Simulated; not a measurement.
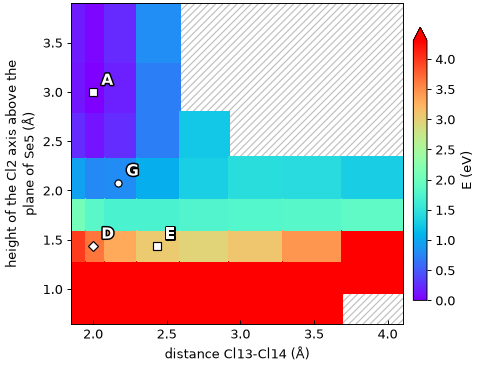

Cl₂ on a two-dimensional sheet of ZrSe₂ of the 1T type (12 atoms of substrate and one adsorbate in a 2 × 2 cell). Cl2 lies flat over one site of a rigid substrate while its bond length and height are varied; it sits over a bridge site, heights counted from the top plane, its axis along a direction equivalent to the long diagonal of the hexagonal surface cell. Coordinates scanned: (1) distance Cl13-Cl14; (2) height of the Cl2 axis above the plane of Se5. The grid has 8 × 8 points. At 12 points there is no value (left out: too close to the surface, or the stretched molecule far from it). Points are written as (first, second). Energies: eV, counted from the lowest grid point. The calculation used DFT PBE+D3(BJ), scalar-relativistic, plane waves, PAW. Settings: cutoff 420 eV, k-mesh 6×6×1, gaussian smearing 0.05 eV, no spin polarisation.

In the figure: one coloured cell a grid point, one colour for all values above the top of the scale, hatched blanks where no value was computed, lettered points.

### Rank the lettered points by energy, lowest first.

A (0.0 eV), G (0.8 eV), E (3.1 eV), D (3.6 eV).

PAW datasets: the set soft_1.

Time and hardware: the run behind this (14 atoms in its input) took 80 min of wall time on 4 threads of Arm Neoverse N1. Command: `dft run input.yaml --threads 4 --pin off --max-ram 12288MiB --backend cpu --events-out ev --progress --plain --runs-dir out`. The host was shared with other jobs. The program was a development build.
